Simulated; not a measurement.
# Geometry relaxation, with input and output: LaTe$_{2}$ (part 1 of 2)

The run: geometry relaxation of LaTe$_{2}$ (P4/nmm, 6 atoms in the cell). Method and program: DFT PBE, scalar-relativistic, plane waves, PAW, no spin polarisation.

The structure was built on a prototype by a generator; it need not be a known phase. Figures and captions count atoms from 1; the log counts them from 0 in places.

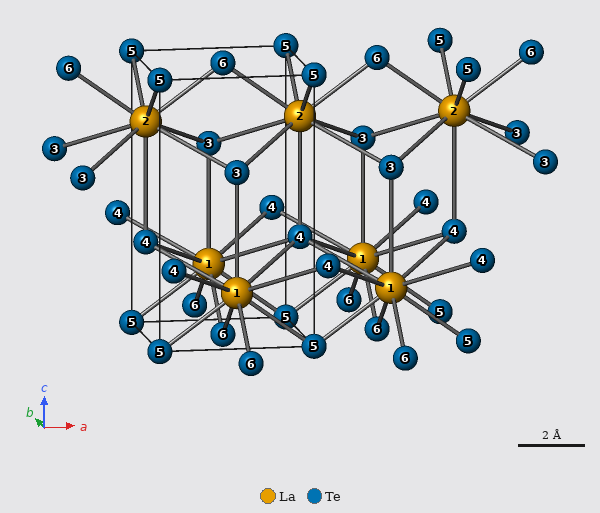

Fig. 1: The starting structure (ball-and-stick view of the cell of the calculation, repeated 2 × 1 × 1, seen slightly off an axis; bonded neighbours outside the cell are drawn too; atoms are numbered from 1 in the order of the input). An atom can appear more than once, as a periodic image.

## Summary

```json
{"quantity": "outcome", "value": "converged"}
{"quantity": "space group (tolerance 0.01 Å)", "value": "P4/nmm (129)"}
{"quantity": "electrons treated", "value": "86"}
{"quantity": "free energy", "value": "−40428.3924 eV"}
{"quantity": "Fermi energy", "value": "10.738 eV"}
{"quantity": "gap on the k-point mesh", "value": "none (metallic)"}
{"quantity": "pressure", "value": "0.05 GPa"}
{"quantity": "final volume", "value": "193.18 Å³"}
{"quantity": "largest force (length of the vector) at the end", "value": "0.011 eV/Å"}
{"quantity": "final cell", "value": "a = 4.554 Å, b = 4.554 Å, c = 9.314 Å, α = 90.00°, β = 90.00°, γ = 90.00°"}
{"quantity": "hardware", "value": "4 threads of Arm Neoverse V1, 24 GiB of memory available, shared host"}
{"quantity": "wall time", "value": "32 s (CPU time 2.1 min)"}
{"quantity": "peak memory", "value": "0.66 GiB"}
```

## Input file
```yaml
crystal:
  lattice:
    - [4.7627179942, 0.0, 0.0]
    - [0.0, 4.7627179942, 0.0]
    - [0.0, 0.0, 8.3967529407]
  atoms:
    - { symbol: La, position: [0.5, 0.0, 0.2058] }
    - { symbol: La, position: [0.0, 0.5, 0.7942] }
    - { symbol: Te, position: [0.5, 0.0, 0.6497] }
    - { symbol: Te, position: [0.0, 0.5, 0.3503] }
    - { symbol: Te, position: [0.0, 0.0, 0.0] }
    - { symbol: Te, position: [0.5, 0.5, 0.0] }
basis:
  ecutwfc: 420
kpoints:
  mp_grid: { grid: [4, 4, 4] }
hamiltonian:
  xc: pbe
scf:
  occupations: { method: gaussian, width: 0.1 }
output:
  forces: true
  stress: true
  eigenvalues: true
relax:
  adjacent_minimum: "off"
  f_tol: 0.05
  max_steps: 80
  cell: { stress_tol: 0.5 }
```

Launched with:
```bash
dft run input.yaml --threads 4 --pin off --max-ram 10240MiB --backend cpu --events-out ev --progress --plain --runs-dir out
```

## Log
```
Engine: dft, aarch64-unknown-linux-gnu
Pseudopotentials: kind: paw
Pseudopotential: La, paw, valence charge 11, recommended cutoff 420 eV (normal), La.paw
Pseudopotential: Te, paw, valence charge 16, recommended cutoff 420 eV (normal), Te.paw
Functional definition: PBE
  parameter kappa = 0.804
  parameter beta = 0.06672455060314922
  exchange = pbe_x(kappa = kappa, mu = beta*pi^2/3)
  correlation = pbe_c(beta = beta)
Crystal: 6 atoms, lattice volume = 190.468 Å³
Basis set: ecut = 420 eV, 3685 PW (Γ), exchange–correlation on 64×64×120 points (8 copies of the dense FFT grid, shifted against one another)
Bands: 52, of which v1, the nominal top of the filled ones, is band 43 counted from 1 (42 counted from 0)
Symmetry: 16 space group operations
Space group: P4/nmm (ITA 129), of the structure as read, at distance tolerance 5.8e-5 Å
k-points: 18 of 64
Non-local potential: La, projectors of the file, l = 0: 3, l = 1: 2, l = 2: 2, l = 3: 3
Non-local potential: Te, projectors of the file, l = 0: 2, l = 1: 2, l = 2: 2, l = 3: 2
PAW form: soft (Blöchl's): semilocal exchange-correlation on the pseudo side does not see the compensation charge
PAW one-centre angular grid: La, 590 points (default); XC on 64 Gauss nodes
PAW one-centre angular grid: Te, 590 points (default); XC on 64 Gauss nodes
Initial density: superposition of atomic densities (neutral atoms: chi_scale 0, normalization atom), corrected by the library's trained network
Initial wavefunctions: pseudopotential atomic-orbital guess
Functional: x = pbe(κ = 0.804, μ = 0.2195149727645171), c = pbe(β = 0.06672455060314922)
SCF iter   1: F=—  HF=-40425.068894 eV  |F-HF|=—  |Δ(HF+E_count)|=         —  Δρ=4.71e-3  dr2=9.88e-2  ethr=1.77e-3  ⟨swp⟩=8.4  Hψ=3924  notcnv=0
preconditioner: auto → Kerker (q_TF=auto, 2.390 Å⁻¹)  [metal: Δε(μ)=0.094 eV  Ē_g=9.812 eV  σ=0.100 eV  W_gap=0.46  n_scr=38 (ndim 8)  ℏωp=17.4 eV  f_vac=0.007  D(μ)=4.15/eV (n_scr^D=20)]
SCF iter   2: F=—  HF=-40425.070527 eV  |F-HF|=—  |Δ(HF+E_count)|=   1.63e-3  Δρ=2.73e-3  dr2=3.62e-2  ethr=1.15e-4  ⟨swp⟩=2.1  Hψ=1365  notcnv=0
SCF iter   3: F=—  HF=-40425.073650 eV  |F-HF|=—  |Δ(HF+E_count)|=   3.12e-3  Δρ=7.08e-4  dr2=3.29e-3  ethr=4.21e-5  ⟨swp⟩=2.1  Hψ=1192  notcnv=0  defer=2
SCF iter   4: F=—  HF=-40425.073054 eV  |F-HF|=—  |Δ(HF+E_count)|=   5.96e-4  Δρ=3.99e-4  dr2=1.00e-3  ethr=3.83e-6  ⟨swp⟩=2.5  Hψ=1580  notcnv=0
SCF iter   5: F=—  HF=-40425.072975 eV  |F-HF|=—  |Δ(HF+E_count)|=   7.88e-5  Δρ=1.74e-4  dr2=8.41e-5  ethr=1.17e-6  ⟨swp⟩=2.0  Hψ=1646  notcnv=0
SCF iter   6: F=—  HF=-40425.072922 eV  |F-HF|=—  |Δ(HF+E_count)|=   5.32e-5  Δρ=4.75e-5  dr2=8.75e-6  ethr=9.78e-8  ⟨swp⟩=2.0  Hψ=1693  notcnv=0  defer=1
SCF iter   7: F=—  HF=-40425.072926 eV  |F-HF|=—  |Δ(HF+E_count)|=   3.95e-6  Δρ=1.85e-5  dr2=1.18e-6  ethr=1.02e-8  ⟨swp⟩=2.0  Hψ=1122  notcnv=0  defer=1
SCF iter   8: F=-40425.072926 eV  HF=-40425.072926 eV  |F-HF|=3.52e-8  |Δ(HF+E_count)|=   3.17e-7  Δρ=5.60e-6  dr2=8.71e-8  ethr=1.16e-10  ⟨swp⟩=13.8  Hψ=5496  notcnv=0
SCF 1 converged in 8 iterations: F = -40425.072926 eV  dr2 = 8.71e-8
  greatest PAW one-centre occupation: 0.998 electrons in one spin orbital (limit 2), on the Te atom at site 5 (counted from 0), in its partial waves of l = 2
relax step   1: F+E_penalty+E_count = -40425.07292636 eV  Δ(F+E_penalty+E_count) = +0.000e0 eV  max|allowed force component| = 4.581e0 eV/Å  Δτ_max = 0.0000 Å  P = +8.477 GPa  Ω = 190.468 Å³  (8 SCF iters, dr2 threshold 1.00e-7 eV, accepted)
Crystal: 6 atoms, lattice volume = 197.527 Å³
Basis set: ecut = 420 eV, 3849 PW (Γ), exchange–correlation on 64×64×120 points (8 copies of the dense FFT grid, shifted against one another)
Initial density: handed on by an earlier stage of this run
Initial wavefunctions: those handed on with the density
iter 1 solved again at ethr=3.05e-3 eV; its pass at ethr=3.10e-3 eV (dr2=2.62e0 eV) is discarded
SCF iter   1: F=—  HF=-40427.057547 eV  |F-HF|=—  |Δ(HF+E_count)|=         —  Δρ=1.34e-2  dr2=2.64e0  ethr=3.05e-3  ⟨swp⟩=1.2  Hψ=5516  notcnv=0
preconditioner: auto → Kerker (q_TF=auto, 2.375 Å⁻¹)  [metal: Δε(μ)=0.011 eV  Ē_g=9.771 eV  σ=0.100 eV  W_gap=0.06  n_scr=46 (ndim 8)  ℏωp=17.1 eV  f_vac=0.004  D(μ)=6.16/eV (n_scr^D=46)]
SCF iter   2: F=—  HF=-40426.839253 eV  |F-HF|=—  |Δ(HF+E_count)|=   2.18e-1  Δρ=6.80e-3  dr2=8.71e-1  ethr=3.05e-3  ⟨swp⟩=4.8  Hψ=1440  notcnv=0  defer=9
SCF iter   3: F=—  HF=-40426.741393 eV  |F-HF|=—  |Δ(HF+E_count)|=   9.79e-2  Δρ=1.95e-3  dr2=4.80e-2  ethr=1.01e-3  ⟨swp⟩=4.1  Hψ=1419  notcnv=0  defer=43
SCF iter   4: F=—  HF=-40426.736957 eV  |F-HF|=—  |Δ(HF+E_count)|=   4.44e-3  Δρ=9.36e-4  dr2=6.13e-3  ethr=5.59e-5  ⟨swp⟩=2.4  Hψ=1142  notcnv=0  defer=44
SCF iter   5: F=—  HF=-40426.736239 eV  |F-HF|=—  |Δ(HF+E_count)|=   7.18e-4  Δρ=3.24e-4  dr2=1.15e-3  ethr=7.12e-6  ⟨swp⟩=3.0  Hψ=1707  notcnv=0  defer=44
SCF iter   6: F=—  HF=-40426.736312 eV  |F-HF|=—  |Δ(HF+E_count)|=   7.28e-5  Δρ=1.53e-4  dr2=1.10e-4  ethr=1.34e-6  ⟨swp⟩=2.0  Hψ=1031  notcnv=0  defer=44
SCF iter   7: F=—  HF=-40426.736361 eV  |F-HF|=—  |Δ(HF+E_count)|=   4.87e-5  Δρ=4.70e-5  dr2=7.56e-6  ethr=1.28e-7  ⟨swp⟩=2.0  Hψ=1161  notcnv=0  defer=45
SCF iter   8: F=—  HF=-40426.736367 eV  |F-HF|=—  |Δ(HF+E_count)|=   5.87e-6  Δρ=1.66e-5  dr2=6.93e-7  ethr=8.79e-9  ⟨swp⟩=2.0  Hψ=1663  notcnv=0  defer=45
SCF iter   9: F=-40426.736367 eV  HF=-40426.736367 eV  |F-HF|=7.80e-8  |Δ(HF+E_count)|=   4.20e-7  Δρ=5.70e-6  dr2=9.37e-8  ethr=6.98e-10  ⟨swp⟩=19.4  Hψ=5501  notcnv=0
SCF 2 converged in 9 iterations: F = -40426.736367 eV  dr2 = 9.37e-8
relax step   2: F+E_penalty+E_count = -40426.73636710 eV  Δ(F+E_penalty+E_count) = -1.663e0 eV  max|allowed force component| = 2.558e0 eV/Å  Δτ_max = 0.1965 Å  P = +2.423 GPa  Ω = 197.527 Å³  energy of the carried Pulay correction = -8.124e-4 eV  (9 SCF iters, dr2 threshold 6.00e-7 eV, accepted)
Crystal: 6 atoms, lattice volume = 198.014 Å³
Basis set: ecut = 420 eV, 3821 PW (Γ), exchange–correlation on 64×64×120 points (8 copies of the dense FFT grid, shifted against one another)
iter 1 solved again at ethr=2.46e-3 eV; its pass at ethr=3.10e-3 eV (dr2=2.11e0 eV) is discarded
SCF iter   1: F=—  HF=-40428.040101 eV  |F-HF|=—  |Δ(HF+E_count)|=         —  Δρ=1.20e-2  dr2=2.12e0  ethr=2.46e-3  ⟨swp⟩=1.0  Hψ=5493  notcnv=0
preconditioner: auto → Kerker (q_TF=auto, 2.374 Å⁻¹)  [metal: Δε(μ)=0.016 eV  Ē_g=9.640 eV  σ=0.100 eV  W_gap=0.09  n_scr=46 (ndim 8)  ℏωp=17.1 eV  f_vac=0.000  D(μ)=5.12/eV (n_scr^D=36)]
SCF iter   2: F=—  HF=-40427.858852 eV  |F-HF|=—  |Δ(HF+E_count)|=   1.81e-1  Δρ=7.56e-3  dr2=1.12e0  ethr=2.46e-3  ⟨swp⟩=3.8  Hψ=1176  notcnv=0
preconditioner: auto → Resta (q_TF=auto, 2.374 Å⁻¹)  ε∞=4.2  [insulator: Δε(μ)=0.380 eV  Ē_g=9.628 eV  σ=0.100 eV  W_gap=0.52  n_scr=46 (ndim 8)  ℏωp=17.1 eV  f_vac=0.002  D(μ)=6.45/eV (n_scr^D=46)  ε∞_Penn≈4.2]
SCF iter   3: F=—  HF=-40427.697585 eV  |F-HF|=—  |Δ(HF+E_count)|=   1.61e-1  Δρ=4.34e-3  dr2=1.14e-1  ethr=1.31e-3  ⟨swp⟩=4.9  Hψ=1788  notcnv=0  defer=42
SCF iter   4: F=—  HF=-40427.685707 eV  |F-HF|=—  |Δ(HF+E_count)|=   1.19e-2  Δρ=7.77e-4  dr2=4.60e-3  ethr=1.33e-4  ⟨swp⟩=3.1  Hψ=1232  notcnv=0  defer=48
SCF iter   5: F=—  HF=-40427.685177 eV  |F-HF|=—  |Δ(HF+E_count)|=   5.30e-4  Δρ=2.45e-4  dr2=5.40e-4  ethr=5.35e-6  ⟨swp⟩=2.1  Hψ=1148  notcnv=0  defer=48
SCF iter   6: F=—  HF=-40427.685105 eV  |F-HF|=—  |Δ(HF+E_count)|=   7.21e-5  Δρ=9.47e-5  dr2=2.92e-5  ethr=6.28e-7  ⟨swp⟩=2.1  Hψ=1350  notcnv=0  defer=47
SCF iter   7: F=—  HF=-40427.685105 eV  |F-HF|=—  |Δ(HF+E_count)|=   4.38e-7  Δρ=2.76e-5  dr2=6.83e-6  ethr=3.39e-8  ⟨swp⟩=2.4  Hψ=1586  notcnv=0  defer=47
SCF iter   8: F=-40427.685106 eV  HF=-40427.685106 eV  |F-HF|=5.91e-8  |Δ(HF+E_count)|=   7.24e-7  Δρ=9.28e-6  dr2=2.64e-7  ethr=6.98e-10  ⟨swp⟩=19.9  Hψ=5929  notcnv=0
SCF 3 converged in 8 iterations: F = -40427.685106 eV  dr2 = 2.64e-7
relax step   3: F+E_penalty+E_count = -40427.68510601 eV  Δ(F+E_penalty+E_count) = -9.487e-1 eV  max|allowed force component| = 1.406e0 eV/Å  Δτ_max = 0.1949 Å  P = -0.146 GPa  Ω = 198.014 Å³  energy of the carried Pulay correction = -8.673e-4 eV  (8 SCF iters, dr2 threshold 6.00e-7 eV, accepted)
Crystal: 6 atoms, lattice volume = 193.973 Å³
Basis set: ecut = 420 eV, 3781 PW (Γ), exchange–correlation on 64×64×120 points (8 copies of the dense FFT grid, shifted against one another)
iter 1 solved again at ethr=1.21e-3 eV; its pass at ethr=3.10e-3 eV (dr2=1.04e0 eV) is discarded
SCF iter   1: F=—  HF=-40428.459546 eV  |F-HF|=—  |Δ(HF+E_count)|=         —  Δρ=8.91e-3  dr2=1.04e0  ethr=1.21e-3  ⟨swp⟩=1.1  Hψ=6037  notcnv=0
preconditioner: auto → Resta (q_TF=auto, 2.382 Å⁻¹)  ε∞=4.2  [insulator: Δε(μ)=0.338 eV  Ē_g=9.600 eV  σ=0.100 eV  W_gap=0.67  n_scr=46 (ndim 8)  ℏωp=17.3 eV  f_vac=0.000  D(μ)=1.76/eV (n_scr^D=2)  ε∞_Penn≈4.2]
SCF iter   2: F=—  HF=-40428.281790 eV  |F-HF|=—  |Δ(HF+E_count)|=   1.78e-1  Δρ=3.82e-3  dr2=8.30e-2  ethr=1.21e-3  ⟨swp⟩=4.8  Hψ=1726  notcnv=0  defer=4
SCF iter   3: F=—  HF=-40428.266572 eV  |F-HF|=—  |Δ(HF+E_count)|=   1.52e-2  Δρ=1.39e-3  dr2=3.90e-3  ethr=9.65e-5  ⟨swp⟩=3.2  Hψ=1520  notcnv=0  defer=31
SCF iter   4: F=—  HF=-40428.266212 eV  |F-HF|=—  |Δ(HF+E_count)|=   3.61e-4  Δρ=4.19e-4  dr2=4.84e-4  ethr=4.54e-6  ⟨swp⟩=2.2  Hψ=1325  notcnv=0  defer=31
SCF iter   5: F=—  HF=-40428.266082 eV  |F-HF|=—  |Δ(HF+E_count)|=   1.30e-4  Δρ=1.08e-4  dr2=2.80e-5  ethr=5.63e-7  ⟨swp⟩=2.1  Hψ=1547  notcnv=0  defer=24
SCF iter   6: F=—  HF=-40428.266090 eV  |F-HF|=—  |Δ(HF+E_count)|=   8.00e-6  Δρ=3.73e-5  dr2=3.58e-6  ethr=3.26e-8  ⟨swp⟩=2.3  Hψ=1622  notcnv=0  defer=24
SCF iter   7: F=-40428.266092 eV  HF=-40428.266092 eV  |F-HF|=1.08e-7  |Δ(HF+E_count)|=   2.08e-6  Δρ=7.40e-6  dr2=1.43e-7  ethr=6.98e-10  ⟨swp⟩=15.6  Hψ=5651  notcnv=0
SCF 4 converged in 7 iterations: F = -40428.266092 eV  dr2 = 1.43e-7
relax step   4: F+E_penalty+E_count = -40428.26609210 eV  Δ(F+E_penalty+E_count) = -5.810e-1 eV  max|allowed force component| = 8.607e-2 eV/Å  Δτ_max = 0.1997 Å  P = -0.122 GPa  Ω = 193.973 Å³  energy of the carried Pulay correction = -4.071e-4 eV  (7 SCF iters, dr2 threshold 6.00e-7 eV, accepted)
Crystal: 6 atoms, lattice volume = 195.601 Å³
Basis set: ecut = 420 eV, 3823 PW (Γ), exchange–correlation on 64×64×120 points (8 copies of the dense FFT grid, shifted against one another)
iter 1 solved again at ethr=1.08e-4 eV; its pass at ethr=3.10e-3 eV (dr2=9.31e-2 eV) is discarded
SCF iter   1: F=—  HF=-40428.393570 eV  |F-HF|=—  |Δ(HF+E_count)|=         —  Δρ=4.05e-3  dr2=9.41e-2  ethr=1.08e-4  ⟨swp⟩=1.5  Hψ=6062  notcnv=0
preconditioner: auto → Resta (q_TF=auto, 2.379 Å⁻¹)  ε∞=4.2  [insulator: Δε(μ)=0.162 eV  Ē_g=9.656 eV  σ=0.100 eV  W_gap=0.56  n_scr=46 (ndim 8)  ℏωp=17.2 eV  f_vac=0.000  D(μ)=0.77/eV (n_scr^D=2)  ε∞_Penn≈4.2]
SCF iter   2: F=—  HF=-40428.372815 eV  |F-HF|=—  |Δ(HF+E_count)|=   2.08e-2  Δρ=1.78e-3  dr2=1.02e-2  ethr=1.08e-4  ⟨swp⟩=3.0  Hψ=1441  notcnv=0
SCF iter   3: F=—  HF=-40428.370212 eV  |F-HF|=—  |Δ(HF+E_count)|=   2.60e-3  Δρ=6.70e-4  dr2=1.23e-3  ethr=1.19e-5  ⟨swp⟩=2.1  Hψ=1446  notcnv=0
SCF iter   4: F=—  HF=-40428.370035 eV  |F-HF|=—  |Δ(HF+E_count)|=   1.78e-4  Δρ=1.47e-4  dr2=6.84e-5  ethr=1.44e-6  ⟨swp⟩=2.1  Hψ=1575  notcnv=0
SCF iter   5: F=—  HF=-40428.369907 eV  |F-HF|=—  |Δ(HF+E_count)|=   1.28e-4  Δρ=5.31e-5  dr2=7.90e-6  ethr=7.95e-8  ⟨swp⟩=2.1  Hψ=1708  notcnv=0
SCF iter   6: F=—  HF=-40428.369909 eV  |F-HF|=—  |Δ(HF+E_count)|=   2.13e-6  Δρ=1.62e-5  dr2=6.60e-7  ethr=9.18e-9  ⟨swp⟩=2.1  Hψ=1381  notcnv=0
SCF iter   7: F=-40428.369909 eV  HF=-40428.369909 eV  |F-HF|=1.39e-8  |Δ(HF+E_count)|=   9.03e-8  Δρ=4.69e-6  dr2=4.72e-8  ethr=6.98e-10  ⟨swp⟩=13.9  Hψ=5525  notcnv=0
the search or the solves at the SCF's close seem to have found levels that the self-consistency loop had missed (the run counts 2). By its estimate they hold under 1e-12 electrons; where the run keeps them, the occupations were computed again with them
SCF 5 converged in 7 iterations: F = -40428.369909 eV  dr2 = 4.72e-8
relax step   5: F+E_penalty+E_count = -40428.36990912 eV  Δ(F+E_penalty+E_count) = -1.038e-1 eV  max|allowed force component| = 2.704e-1 eV/Å  Δτ_max = 0.0808 Å  P = -0.558 GPa  Ω = 195.601 Å³  energy of the carried Pulay correction = -5.936e-4 eV  (7 SCF iters, dr2 threshold 6.00e-7 eV, accepted)
Crystal: 6 atoms, lattice volume = 194.147 Å³
iter 1 solved again at ethr=9.96e-6 eV; its pass at ethr=3.10e-3 eV (dr2=8.56e-3 eV) is discarded
SCF iter   1: F=—  HF=-40428.390271 eV  |F-HF|=—  |Δ(HF+E_count)|=         —  Δρ=1.46e-3  dr2=9.91e-3  ethr=9.96e-6  ⟨swp⟩=2.5  Hψ=4960  notcnv=0
preconditioner: auto → Resta (q_TF=auto, 2.382 Å⁻¹)  ε∞=4.2  [insulator: Δε(μ)=0.131 eV  Ē_g=9.645 eV  σ=0.100 eV  W_gap=0.63  n_scr=46 (ndim 8)  ℏωp=17.3 eV  f_vac=0.000  D(μ)=1.39/eV (n_scr^D=2)  ε∞_Penn≈4.2]
SCF iter   2: F=—  HF=-40428.388402 eV  |F-HF|=—  |Δ(HF+E_count)|=   1.87e-3  Δρ=6.77e-4  dr2=7.95e-4  ethr=9.96e-6  ⟨swp⟩=2.6  Hψ=1358  notcnv=0
SCF iter   3: F=—  HF=-40428.388328 eV  |F-HF|=—  |Δ(HF+E_count)|=   7.47e-5  Δρ=2.81e-4  dr2=1.39e-4  ethr=9.25e-7  ⟨swp⟩=2.4  Hψ=1525  notcnv=0
SCF iter   4: F=—  HF=-40428.388180 eV  |F-HF|=—  |Δ(HF+E_count)|=   1.47e-4  Δρ=6.42e-5  dr2=1.06e-5  ethr=1.62e-7  ⟨swp⟩=2.1  Hψ=1381  notcnv=0
SCF iter   5: F=-40428.388179 eV  HF=-40428.388179 eV  |F-HF|=2.65e-7  |Δ(HF+E_count)|=   1.24e-6  Δρ=1.78e-5  dr2=4.82e-7  ethr=6.98e-10  ⟨swp⟩=11.1  Hψ=6386  notcnv=0
SCF 6 converged in 5 iterations: F = -40428.388179 eV  dr2 = 4.82e-7
relax step   6: F+E_penalty+E_count = -40428.38817934 eV  Δ(F+E_penalty+E_count) = -1.827e-2 eV  max|allowed force component| = 7.944e-2 eV/Å  Δτ_max = 0.0447 Å  P = -0.242 GPa  Ω = 194.147 Å³  energy of the carried Pulay correction = -4.271e-4 eV  (5 SCF iters, dr2 threshold 6.00e-7 eV, accepted)
Crystal: 6 atoms, lattice volume = 193.183 Å³
Basis set: ecut = 420 eV, 3767 PW (Γ), exchange–correlation on 64×64×120 points (8 copies of the dense FFT grid, shifted against one another)
iter 1 solved again at ethr=3.69e-6 eV; its pass at ethr=3.10e-3 eV (dr2=3.17e-3 eV) is discarded
SCF iter   1: F=—  HF=-40428.391690 eV  |F-HF|=—  |Δ(HF+E_count)|=         —  Δρ=7.86e-4  dr2=3.80e-3  ethr=3.69e-6  ⟨swp⟩=2.8  Hψ=4996  notcnv=0
preconditioner: auto → Resta (q_TF=auto, 2.384 Å⁻¹)  ε∞=4.2  [insulator: Δε(μ)=0.162 eV  Ē_g=9.670 eV  σ=0.100 eV  W_gap=0.75  n_scr=46 (ndim 8)  ℏωp=17.3 eV  f_vac=0.000  D(μ)=1.13/eV (n_scr^D=2)  ε∞_Penn≈4.2]
SCF iter   2: F=—  HF=-40428.390935 eV  |F-HF|=—  |Δ(HF+E_count)|=   7.56e-4  Δρ=3.84e-4  dr2=5.49e-4  ethr=3.69e-6  ⟨swp⟩=2.0  Hψ=1279  notcnv=0
SCF iter   3: F=—  HF=-40428.390808 eV  |F-HF|=—  |Δ(HF+E_count)|=   1.27e-4  Δρ=1.11e-4  dr2=3.71e-5  ethr=6.39e-7  ⟨swp⟩=2.0  Hψ=1323  notcnv=0
SCF iter   4: F=—  HF=-40428.390655 eV  |F-HF|=—  |Δ(HF+E_count)|=   1.53e-4  Δρ=3.20e-5  dr2=2.64e-6  ethr=4.32e-8  ⟨swp⟩=2.0  Hψ=1652  notcnv=0
SCF iter   5: F=-40428.390655 eV  HF=-40428.390655 eV  |F-HF|=2.24e-8  |Δ(HF+E_count)|=   3.13e-7  Δρ=1.02e-5  dr2=3.19e-7  ethr=4.59e-10  ⟨swp⟩=12.3  Hψ=5505  notcnv=0
SCF 7 converged in 5 iterations: F = -40428.390655 eV  dr2 = 3.19e-7
```
